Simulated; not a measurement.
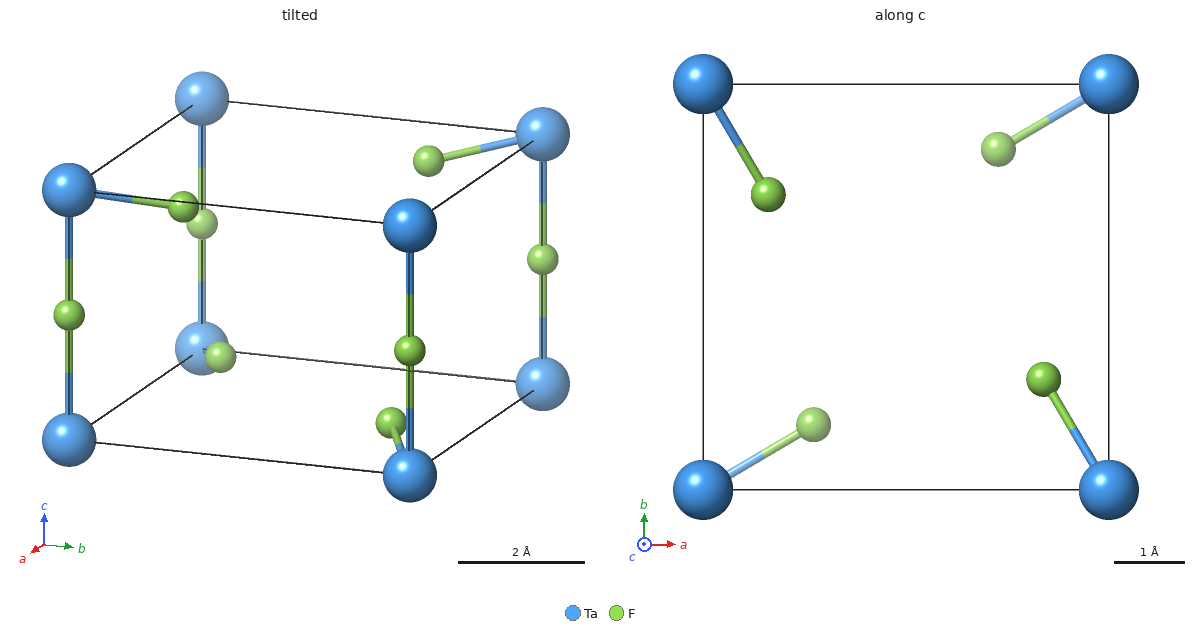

View slightly off an axis and along the c axis, drawn as a ball-and-stick model. The conventional unit cell is drawn as a box.

TaF5, space group P-4 (No. 81), a = 5.818 Å, b = 5.818 Å, c = 4.122 Å, α = 90.00°, β = 90.00°, γ = 90.00°. The cell started as a structure type filled with these elements by a generator (whether the compound takes this form wasn't checked). Earlier steps of the study, as a rule a relaxation of our own, may have changed the cell and positions, so they can lie some per cent off the listed ones. A calculation with the program used it as input.

This one geometry was computed with an electronic-structure code (DFT, plane waves, PAW) at three levels of theory: PBE, LDA and r2SCAN.

Question: Which level gives the highest pressure at this volume, and what does that say about its equilibrium volume?

Answer: Highest: PBE (0.0 GPa), which points to the largest equilibrium volume. Lowest, with the smallest volume: LDA (-4.0 GPa). Levels within 0.5 GPa of each other can't be told apart.

Question: How does the band gap change with the level of theory?

Answer: LDA: a gap of 5.72 eV, indirect; PBE: a gap of 5.85 eV, indirect; r2SCAN: a gap of 6.36 eV, indirect.

Question: Collect the results in a table.

Answer:
| level | cutoff (eV) | k-mesh of the run's cell | gap (eV) | pressure (GPa) |
| --- | --- | --- | --- | --- |
| PBE | 420 | 4×4×6 | 5.85 | 0.0 |
| LDA | 420 | 4×4×6 | 5.72 | -4.0 |
| r2SCAN | 500 | 4×4×6 | 6.36 | -2.3 |

Gaps are taken on the k-mesh, the band path or extra points of each run.

Wall times with 6 atoms in the input: LDA single point, 35 s; PBE single point, 44 s; r2SCAN single point, 53 s. They ran on 4 threads of Intel Xeon Platinum 8259CL (Skylake/Cascade Lake). Launch command: `dft run input.yaml --threads 4 --pin off --max-ram 8192MiB --backend cpu --events-out ev --progress --plain --runs-dir out`. This isn't a like-for-like benchmark. The hosts were shared, and the program was a development build.
